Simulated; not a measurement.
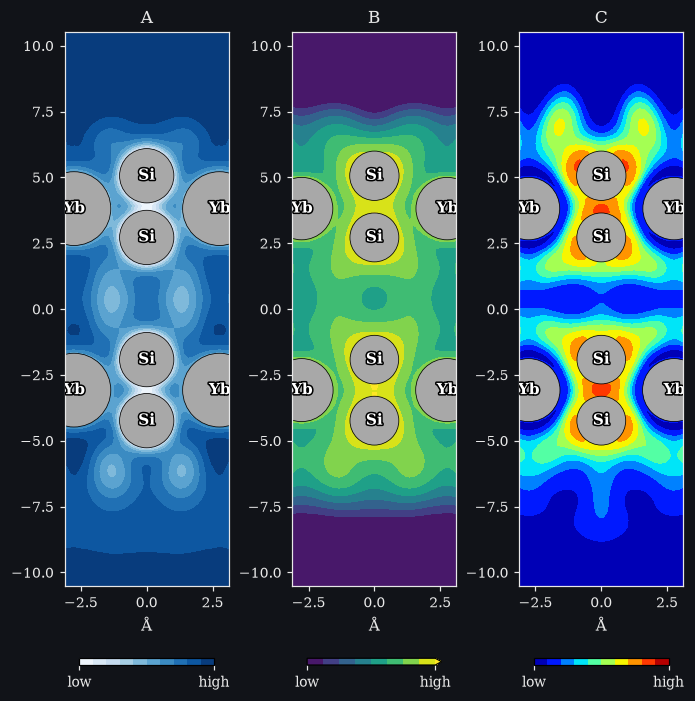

YbSi2 (slab): 3 fields on the (11̄0) plane of the calculation cell, a cut from vacuum to vacuum, with unlabelled colour scales. Grey discs cover the atomic cores.

Built by placing these elements on a known structure type; computed without spin polarisation; no Hubbard U on the f states and no spin–orbit coupling.

Theory: DFT PBEsol, scalar-relativistic, plane waves, PAW.

> The panels show electron localisation function, electrostatic potential energy of an electron and valence pseudo-density in some order. Assign them.

Panel A: electrostatic potential energy of an electron (low next to the atoms, rising into the space between them). Panel B: valence pseudo-density. Panel C: electron localisation function. From the grid: Si–Si (2.32 Å): ρ at the midpoint is about 0.51 e/Å³; the ELF peaks at about 0.85 between the atoms. Si–Si (2.34 Å): ρ is about 0.49 e/Å³ halfway; the ELF peaks at about 0.80 between the atoms.

Cost: the PBEsol relaxation behind this (12 atoms in its input) took 6.6 min of wall time on 2 threads of Arm Neoverse V2, with a peak memory of 1 GiB. The host was shared with other jobs. The program was a development build.
